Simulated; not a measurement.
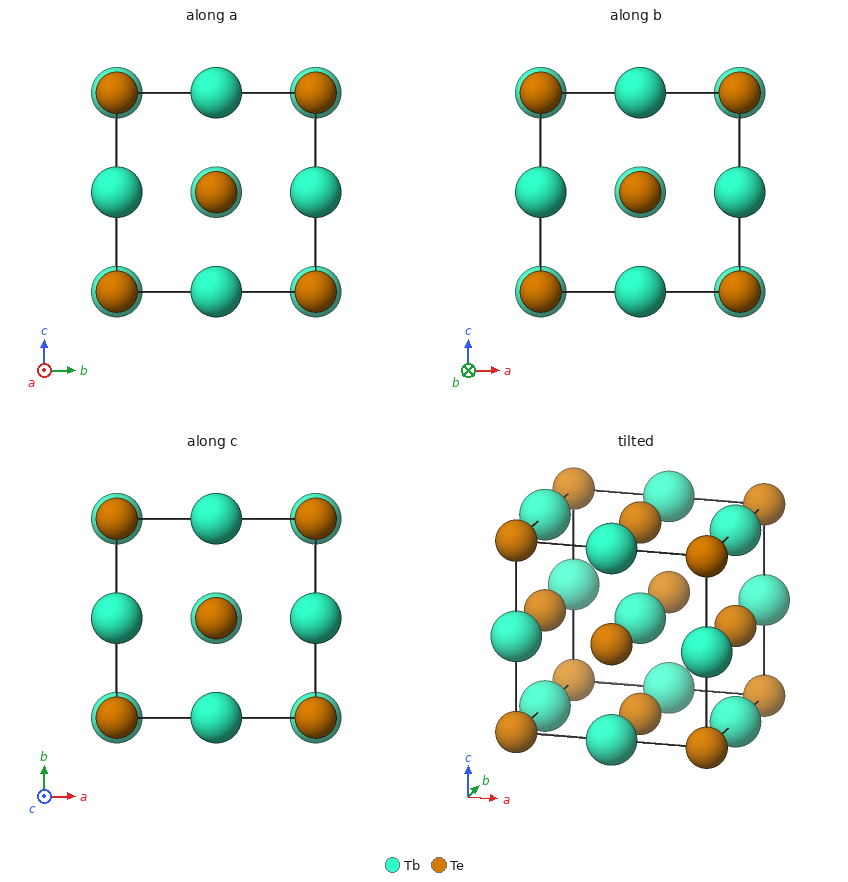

The image is a spheres-only drawing of a crystal, viewed along the a axis, along the b axis, along the c axis and slightly off an axis. The edges of the conventional unit cell are marked.

Lattice parameters: a = 6.1100 Å, b = 6.1100 Å, c = 6.1100 Å, α = 90.000°, β = 90.000°, γ = 90.000°.

> Reconstruct the structure as a CIF in P1 with every atom of the cell.

```cif
data_structure
_symmetry_space_group_name_H-M 'P 1'
_symmetry_Int_Tables_number 1
_cell_length_a 6.1100
_cell_length_b 6.1100
_cell_length_c 6.1100
_cell_angle_alpha 90.000
_cell_angle_beta 90.000
_cell_angle_gamma 90.000
_cell_volume 228.10
loop_
_atom_site_label
_atom_site_type_symbol
_atom_site_fract_x
_atom_site_fract_y
_atom_site_fract_z
_atom_site_occupancy
Tb1 Tb 0.5000 0.0000 0.0000 1
Te1 Te 0.0000 0.0000 0.0000 1
Tb2 Tb 0.5000 0.5000 0.5000 1
Te2 Te 0.0000 0.5000 0.5000 1
Tb3 Tb 0.0000 0.0000 0.5000 1
Te3 Te 0.5000 0.0000 0.5000 1
Tb4 Tb 0.0000 0.5000 0.0000 1
Te4 Te 0.5000 0.5000 0.0000 1
```

The cell started as a structure type known for this compound. Earlier steps of the study, as a rule a relaxation of our own, may have changed the cell and positions, so they can lie some per cent off the listed ones. A calculation with the program used it as input.

Timing: the PBEsol+U single point with spin-orbit coupling behind this (2 atoms in its input) took 87 s of wall time on 4 threads of Arm Neoverse V1, with a peak memory of 1 GiB. Launch command: `dft run input.yaml --threads 4 --pin off --max-ram 9216MiB --backend cpu --events-out ev --progress --plain --runs-dir out`. The host was shared, so the time is rough. The program was a development build.
